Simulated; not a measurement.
# 192-atom supercell of antifluorite Li2O

Aim: the perfect cell at several levels of theory (PBEsol, HSE06 and r²SCAN), as the reference that defects and stacks are counted from.

Method: density functional theory, PAW datasets, plane waves.

### 1 The starting cell

192 atoms (128 Li, 64 O); a = 12.954 Å, b = 12.954 Å, c = 12.954 Å, α = 60.00°, β = 60.00°, γ = 60.00°.

Plan of the steps: (2) PBEsol single point at the single k point (¼, ¼, ¼), on 1 × data-centre GPU with 8 threads; (3) HSE06 single point at the single k point (¼, ¼, ¼), on 1 × data-centre GPU with 8 threads; (4) r²SCAN single point at the single k point (¼, ¼, ¼), on 1 × data-centre GPU with 8 threads.

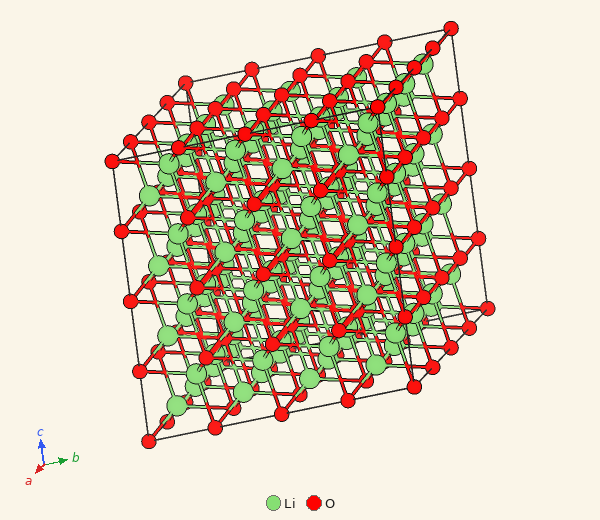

The starting cell, seen slightly off an axis (lithium green, oxygen red). Atoms on faces are repeated.

### 2 PBEsol single point

in.yaml

```yaml
crystal:
  lattice:
    - [0.000000, 9.159774, 9.159774]
    - [9.159774, 0.000000, 9.159774]
    - [9.159774, 9.159774, 0.000000]
  atoms:
    - { symbol: Li, position: [0.437500, 0.187500, 0.187500] }
    - { symbol: Li, position: [0.937500, 0.187500, 0.187500] }
    - { symbol: Li, position: [0.187500, 0.437500, 0.437500] }
    - { symbol: Li, position: [0.437500, 0.687500, 0.187500] }
    - { symbol: Li, position: [0.437500, 0.187500, 0.687500] }
    - { symbol: Li, position: [0.687500, 0.437500, 0.437500] }
    - { symbol: Li, position: [0.937500, 0.687500, 0.187500] }
    - { symbol: Li, position: [0.937500, 0.187500, 0.687500] }
    - { symbol: Li, position: [0.187500, 0.937500, 0.437500] }
    - { symbol: Li, position: [0.187500, 0.437500, 0.937500] }
    - { symbol: Li, position: [0.437500, 0.687500, 0.687500] }
    - { symbol: Li, position: [0.687500, 0.937500, 0.437500] }
    - { symbol: Li, position: [0.687500, 0.437500, 0.937500] }
    - { symbol: Li, position: [0.937500, 0.687500, 0.687500] }
    - { symbol: Li, position: [0.187500, 0.937500, 0.937500] }
    - { symbol: Li, position: [0.687500, 0.937500, 0.937500] }
    - { symbol: Li, position: [0.187500, 0.437500, 0.187500] }
    - { symbol: Li, position: [0.437500, 0.187500, 0.437500] }
    - { symbol: Li, position: [0.687500, 0.437500, 0.187500] }
    - { symbol: Li, position: [0.937500, 0.187500, 0.437500] }
    - { symbol: Li, position: [0.187500, 0.937500, 0.187500] }
    - { symbol: Li, position: [0.187500, 0.437500, 0.687500] }
    - { symbol: Li, position: [0.437500, 0.687500, 0.437500] }
    - { symbol: Li, position: [0.687500, 0.937500, 0.187500] }
    - { symbol: Li, position: [0.437500, 0.187500, 0.937500] }
    - { symbol: Li, position: [0.687500, 0.437500, 0.687500] }
    - { symbol: Li, position: [0.937500, 0.687500, 0.437500] }
    - { symbol: Li, position: [0.937500, 0.187500, 0.937500] }
    - { symbol: Li, position: [0.187500, 0.937500, 0.687500] }
    - { symbol: Li, position: [0.437500, 0.687500, 0.937500] }
    - { symbol: Li, position: [0.687500, 0.937500, 0.687500] }
    - { symbol: Li, position: [0.937500, 0.687500, 0.937500] }
    - { symbol: Li, position: [0.187500, 0.187500, 0.437500] }
    - { symbol: Li, position: [0.437500, 0.437500, 0.187500] }
    - { symbol: Li, position: [0.687500, 0.187500, 0.437500] }
    - { symbol: Li, position: [0.937500, 0.437500, 0.187500] }
    - { symbol: Li, position: [0.187500, 0.687500, 0.437500] }
    - { symbol: Li, position: [0.437500, 0.937500, 0.187500] }
    - { symbol: Li, position: [0.187500, 0.187500, 0.937500] }
    - { symbol: Li, position: [0.437500, 0.437500, 0.687500] }
    - { symbol: Li, position: [0.687500, 0.687500, 0.437500] }
    - { symbol: Li, position: [0.937500, 0.937500, 0.187500] }
    - { symbol: Li, position: [0.687500, 0.187500, 0.937500] }
    - { symbol: Li, position: [0.937500, 0.437500, 0.687500] }
    - { symbol: Li, position: [0.187500, 0.687500, 0.937500] }
    - { symbol: Li, position: [0.437500, 0.937500, 0.687500] }
    - { symbol: Li, position: [0.687500, 0.687500, 0.937500] }
    - { symbol: Li, position: [0.937500, 0.937500, 0.687500] }
    - { symbol: Li, position: [0.062500, 0.062500, 0.062500] }
    - { symbol: Li, position: [0.562500, 0.062500, 0.062500] }
    - { symbol: Li, position: [0.062500, 0.562500, 0.062500] }
    - { symbol: Li, position: [0.062500, 0.062500, 0.562500] }
    - { symbol: Li, position: [0.312500, 0.312500, 0.312500] }
    - { symbol: Li, position: [0.562500, 0.562500, 0.062500] }
    - { symbol: Li, position: [0.562500, 0.062500, 0.562500] }
    - { symbol: Li, position: [0.812500, 0.312500, 0.312500] }
    - { symbol: Li, position: [0.062500, 0.562500, 0.562500] }
    - { symbol: Li, position: [0.312500, 0.812500, 0.312500] }
    - { symbol: Li, position: [0.312500, 0.312500, 0.812500] }
    - { symbol: Li, position: [0.562500, 0.562500, 0.562500] }
    - { symbol: Li, position: [0.812500, 0.812500, 0.312500] }
    - { symbol: Li, position: [0.812500, 0.312500, 0.812500] }
    - { symbol: Li, position: [0.312500, 0.812500, 0.812500] }
    - { symbol: Li, position: [0.812500, 0.812500, 0.812500] }
    - { symbol: Li, position: [0.187500, 0.187500, 0.187500] }
    - { symbol: Li, position: [0.687500, 0.187500, 0.187500] }
    - { symbol: Li, position: [0.187500, 0.687500, 0.187500] }
    - { symbol: Li, position: [0.187500, 0.187500, 0.687500] }
    - { symbol: Li, position: [0.437500, 0.437500, 0.437500] }
    - { symbol: Li, position: [0.687500, 0.687500, 0.187500] }
    - { symbol: Li, position: [0.687500, 0.187500, 0.687500] }
    - { symbol: Li, position: [0.937500, 0.437500, 0.437500] }
    - { symbol: Li, position: [0.187500, 0.687500, 0.687500] }
    - { symbol: Li, position: [0.437500, 0.937500, 0.437500] }
    - { symbol: Li, position: [0.437500, 0.437500, 0.937500] }
    - { symbol: Li, position: [0.687500, 0.687500, 0.687500] }
    - { symbol: Li, position: [0.937500, 0.937500, 0.437500] }
    - { symbol: Li, position: [0.937500, 0.437500, 0.937500] }
    - { symbol: Li, position: [0.437500, 0.937500, 0.937500] }
    - { symbol: Li, position: [0.937500, 0.937500, 0.937500] }
    - { symbol: Li, position: [0.062500, 0.062500, 0.312500] }
    - { symbol: Li, position: [0.312500, 0.312500, 0.062500] }
    - { symbol: Li, position: [0.562500, 0.062500, 0.312500] }
    - { symbol: Li, position: [0.812500, 0.312500, 0.062500] }
    - { symbol: Li, position: [0.062500, 0.562500, 0.312500] }
    - { symbol: Li, position: [0.312500, 0.812500, 0.062500] }
    - { symbol: Li, position: [0.062500, 0.062500, 0.812500] }
    - { symbol: Li, position: [0.312500, 0.312500, 0.562500] }
    - { symbol: Li, position: [0.562500, 0.562500, 0.312500] }
    - { symbol: Li, position: [0.812500, 0.812500, 0.062500] }
    - { symbol: Li, position: [0.562500, 0.062500, 0.812500] }
    - { symbol: Li, position: [0.812500, 0.312500, 0.562500] }
    - { symbol: Li, position: [0.062500, 0.562500, 0.812500] }
    - { symbol: Li, position: [0.312500, 0.812500, 0.562500] }
    - { symbol: Li, position: [0.562500, 0.562500, 0.812500] }
    - { symbol: Li, position: [0.812500, 0.812500, 0.562500] }
    - { symbol: Li, position: [0.062500, 0.312500, 0.062500] }
    - { symbol: Li, position: [0.312500, 0.062500, 0.312500] }
    - { symbol: Li, position: [0.562500, 0.312500, 0.062500] }
    - { symbol: Li, position: [0.812500, 0.062500, 0.312500] }
    - { symbol: Li, position: [0.062500, 0.812500, 0.062500] }
    - { symbol: Li, position: [0.062500, 0.312500, 0.562500] }
    - { symbol: Li, position: [0.312500, 0.562500, 0.312500] }
    - { symbol: Li, position: [0.562500, 0.812500, 0.062500] }
    - { symbol: Li, position: [0.312500, 0.062500, 0.812500] }
    - { symbol: Li, position: [0.562500, 0.312500, 0.562500] }
    - { symbol: Li, position: [0.812500, 0.562500, 0.312500] }
    - { symbol: Li, position: [0.812500, 0.062500, 0.812500] }
    - { symbol: Li, position: [0.062500, 0.812500, 0.562500] }
    - { symbol: Li, position: [0.312500, 0.562500, 0.812500] }
    - { symbol: Li, position: [0.562500, 0.812500, 0.562500] }
    - { symbol: Li, position: [0.812500, 0.562500, 0.812500] }
    - { symbol: Li, position: [0.312500, 0.062500, 0.062500] }
    - { symbol: Li, position: [0.812500, 0.062500, 0.062500] }
    - { symbol: Li, position: [0.062500, 0.312500, 0.312500] }
    - { symbol: Li, position: [0.312500, 0.562500, 0.062500] }
    - { symbol: Li, position: [0.312500, 0.062500, 0.562500] }
    - { symbol: Li, position: [0.562500, 0.312500, 0.312500] }
    - { symbol: Li, position: [0.812500, 0.562500, 0.062500] }
    - { symbol: Li, position: [0.812500, 0.062500, 0.562500] }
    - { symbol: Li, position: [0.062500, 0.812500, 0.312500] }
    - { symbol: Li, position: [0.062500, 0.312500, 0.812500] }
    - { symbol: Li, position: [0.312500, 0.562500, 0.562500] }
    - { symbol: Li, position: [0.562500, 0.812500, 0.312500] }
    - { symbol: Li, position: [0.562500, 0.312500, 0.812500] }
    - { symbol: Li, position: [0.812500, 0.562500, 0.562500] }
    - { symbol: Li, position: [0.062500, 0.812500, 0.812500] }
    - { symbol: Li, position: [0.562500, 0.812500, 0.812500] }
    - { symbol: O, position: [0.000000, 0.000000, 0.000000] }
    - { symbol: O, position: [0.500000, 0.000000, 0.000000] }
    - { symbol: O, position: [0.000000, 0.500000, 0.000000] }
    - { symbol: O, position: [0.000000, 0.000000, 0.500000] }
    - { symbol: O, position: [0.250000, 0.250000, 0.250000] }
    - { symbol: O, position: [0.500000, 0.500000, 0.000000] }
    - { symbol: O, position: [0.500000, 0.000000, 0.500000] }
    - { symbol: O, position: [0.750000, 0.250000, 0.250000] }
    - { symbol: O, position: [0.000000, 0.500000, 0.500000] }
    - { symbol: O, position: [0.250000, 0.750000, 0.250000] }
    - { symbol: O, position: [0.250000, 0.250000, 0.750000] }
    - { symbol: O, position: [0.500000, 0.500000, 0.500000] }
    - { symbol: O, position: [0.750000, 0.750000, 0.250000] }
    - { symbol: O, position: [0.750000, 0.250000, 0.750000] }
    - { symbol: O, position: [0.250000, 0.750000, 0.750000] }
    - { symbol: O, position: [0.750000, 0.750000, 0.750000] }
    - { symbol: O, position: [0.000000, 0.000000, 0.250000] }
    - { symbol: O, position: [0.250000, 0.250000, 0.000000] }
    - { symbol: O, position: [0.500000, 0.000000, 0.250000] }
    - { symbol: O, position: [0.750000, 0.250000, 0.000000] }
    - { symbol: O, position: [0.000000, 0.500000, 0.250000] }
    - { symbol: O, position: [0.250000, 0.750000, 0.000000] }
    - { symbol: O, position: [0.000000, 0.000000, 0.750000] }
    - { symbol: O, position: [0.250000, 0.250000, 0.500000] }
    - { symbol: O, position: [0.500000, 0.500000, 0.250000] }
    - { symbol: O, position: [0.750000, 0.750000, 0.000000] }
    - { symbol: O, position: [0.500000, 0.000000, 0.750000] }
    - { symbol: O, position: [0.750000, 0.250000, 0.500000] }
    - { symbol: O, position: [0.000000, 0.500000, 0.750000] }
    - { symbol: O, position: [0.250000, 0.750000, 0.500000] }
    - { symbol: O, position: [0.500000, 0.500000, 0.750000] }
    - { symbol: O, position: [0.750000, 0.750000, 0.500000] }
    - { symbol: O, position: [0.000000, 0.250000, 0.000000] }
    - { symbol: O, position: [0.250000, 0.000000, 0.250000] }
    - { symbol: O, position: [0.500000, 0.250000, 0.000000] }
    - { symbol: O, position: [0.750000, 0.000000, 0.250000] }
    - { symbol: O, position: [0.000000, 0.750000, 0.000000] }
    - { symbol: O, position: [0.000000, 0.250000, 0.500000] }
    - { symbol: O, position: [0.250000, 0.500000, 0.250000] }
    - { symbol: O, position: [0.500000, 0.750000, 0.000000] }
    - { symbol: O, position: [0.250000, 0.000000, 0.750000] }
    - { symbol: O, position: [0.500000, 0.250000, 0.500000] }
    - { symbol: O, position: [0.750000, 0.500000, 0.250000] }
    - { symbol: O, position: [0.750000, 0.000000, 0.750000] }
    - { symbol: O, position: [0.000000, 0.750000, 0.500000] }
    - { symbol: O, position: [0.250000, 0.500000, 0.750000] }
    - { symbol: O, position: [0.500000, 0.750000, 0.500000] }
    - { symbol: O, position: [0.750000, 0.500000, 0.750000] }
    - { symbol: O, position: [0.250000, 0.000000, 0.000000] }
    - { symbol: O, position: [0.750000, 0.000000, 0.000000] }
    - { symbol: O, position: [0.000000, 0.250000, 0.250000] }
    - { symbol: O, position: [0.250000, 0.500000, 0.000000] }
    - { symbol: O, position: [0.250000, 0.000000, 0.500000] }
    - { symbol: O, position: [0.500000, 0.250000, 0.250000] }
    - { symbol: O, position: [0.750000, 0.500000, 0.000000] }
    - { symbol: O, position: [0.750000, 0.000000, 0.500000] }
    - { symbol: O, position: [0.000000, 0.750000, 0.250000] }
    - { symbol: O, position: [0.000000, 0.250000, 0.750000] }
    - { symbol: O, position: [0.250000, 0.500000, 0.500000] }
    - { symbol: O, position: [0.500000, 0.750000, 0.250000] }
    - { symbol: O, position: [0.500000, 0.250000, 0.750000] }
    - { symbol: O, position: [0.750000, 0.500000, 0.500000] }
    - { symbol: O, position: [0.000000, 0.750000, 0.750000] }
    - { symbol: O, position: [0.500000, 0.750000, 0.750000] }
  symmetry: { detect: false }
kpoints:
  mp_grid: { grid: [1, 1, 1], shift: [0.25, 0.25, 0.25] }
hamiltonian:
  xc: pbesol
scf:
  occupations: { method: fermi_dirac, width: 0.01 }
output:
  forces: true
  eigenvalues: true
  stress: true
  populations: true
  eigenstates: { kpoints: [[0.25, 0.25, 0.25]], e_range: [-6.0, 6.0], localisation: true }
```

From the report of the run (the log itself wasn't saved):

```
                   item            value
            plane waves            30155
               k points                1
                  bands              576
              electrons              768
         SCF iterations                7
       free energy (eV)      -62072.2735
E at zero smearing (eV)      -62072.2735
      Fermi energy (eV)            5.501
   largest force (eV/Å)  0.002 on atom 1
         pressure (GPa)             0.00
```

Run time: 22 s. Hardware: 1 × data-centre GPU with 8 threads, shared host; peak host memory 3.8 GiB.

Spacing of the frontier levels at the single k point (¼, ¼, ¼): 5.06 eV (2.973 to 8.033 eV).

Frontier states and how far they spread:

```
level (eV)  spin  filling  atoms sharing it  main element  its share  largest atom
     -0.14  both     2.00              83.1             O       0.87             –
     -0.14  both     2.00              83.1             O       0.87             –
     -0.13  both     2.00              84.0             O       0.87             –
      0.00  both     2.00              81.0             O       0.89             –
      0.00  both     2.00              81.0             O       0.89             –
      5.06  both     0.00             176.7            Li       0.81             –
      5.06  both     0.00             176.7            Li       0.81             –
      5.06  both     0.00             176.7            Li       0.81             –
```

### 3 HSE06 on the same atoms

Edit in.yaml of step 2 so:

```diff
@@ -202,3 +202,3 @@
 hamiltonian:
-  xc: pbesol
+  xc: hse06
 scf:
@@ -208,3 +208,2 @@
   eigenvalues: true
-  stress: true
   populations: true
```

From the report of the run (the log itself wasn't saved):

```
                   item            value
            plane waves            30155
               k points                1
                  bands              576
              electrons              768
         SCF iterations               13
   outer exchange loops                2
       free energy (eV)      -62708.9195
E at zero smearing (eV)      -62708.9195
      Fermi energy (eV)            5.280
   largest force (eV/Å)  0.002 on atom 1
```

Run time: 1.7 min. Hardware: 1 × data-centre GPU with 8 threads, shared host; peak host memory 6.5 GiB.

Top filled level 1.867 eV, lowest empty level 8.697 eV: 6.83 eV apart at the single k point (¼, ¼, ¼).

Frontier states and how far they spread:

```
level (eV)  spin  filling  atoms sharing it  main element  its share  largest atom
     -0.14  both     2.00              83.3             O       0.87             –
     -0.14  both     2.00              83.3             O       0.87             –
     -0.13  both     2.00              83.9             O       0.87             –
      0.00  both     2.00              81.4             O       0.88             –
      0.00  both     2.00              81.4             O       0.88             –
      6.83  both     0.00             175.7            Li       0.81             –
      6.83  both     0.00             175.7            Li       0.81             –
      6.83  both     0.00             175.7            Li       0.81             –
```

### 4 Single point with r²SCAN

Edit in.yaml of step 3 so:

```diff
@@ -202,3 +202,3 @@
 hamiltonian:
-  xc: hse06
+  xc: r2scan
 scf:
```

From the report of the run (the log itself wasn't saved):

```
                   item            value
            plane waves            39189
               k points                1
                  bands              576
              electrons              768
         SCF iterations                8
       free energy (eV)      -62860.5212
E at zero smearing (eV)      -62860.5212
      Fermi energy (eV)            5.650
   largest force (eV/Å)  0.002 on atom 1
```

Wall time 25 s (1 × data-centre GPU with 8 threads, shared host); peak host memory 6.5 GiB.

At the single k point (¼, ¼, ¼) the filled levels end at 2.685 eV and the empty ones begin at 8.620 eV, a spacing of 5.94 eV.

Frontier states and how far they spread:

```
level (eV)  spin  filling  atoms sharing it  main element  its share  largest atom
     -0.13  both     2.00              83.2             O       0.87             –
     -0.13  both     2.00              83.2             O       0.87             –
     -0.12  both     2.00              83.9             O       0.87             –
      0.00  both     2.00              81.2             O       0.88             –
      0.00  both     2.00              81.2             O       0.88             –
      5.94  both     0.00             176.3            Li       0.81             –
      5.94  both     0.00             176.3            Li       0.81             –
      5.94  both     0.00             176.3            Li       0.81             –
```

### 5 Outcome

```
 level           time  top filled to lowest empty (eV)  energy (eV/atom)  pressure (GPa)
PBEsol     22 s (GPU)                             5.06         -323.2931            0.00
 HSE06  1.7 min (GPU)                             6.83         -326.6090               -
r²SCAN     25 s (GPU)                             5.94         -327.3985               -
```

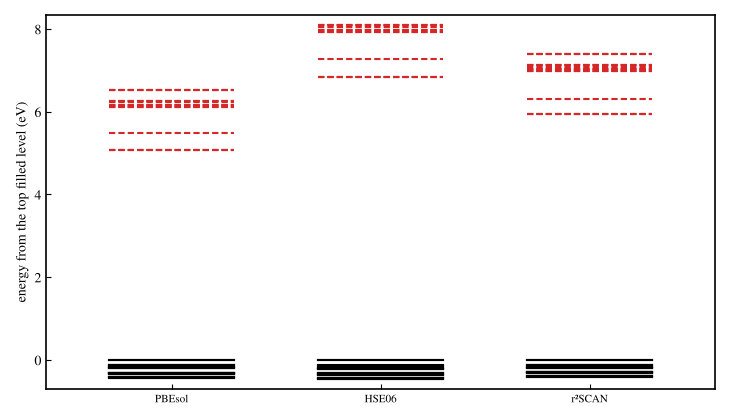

Levels near the gap by PBEsol, HSE06, r²SCAN: filled black, empty red and dashed.

At the same k points, PBEsol gives a spacing 1.77 eV smaller and r²SCAN gives a spacing 0.89 eV smaller than the 6.83 eV of HSE06. The HSE06 single point took about 4.7 times as long as the PBEsol one on the same kind of device. With one k point the spacing samples only the states that fold onto it, so it can exceed the gap over the zone.
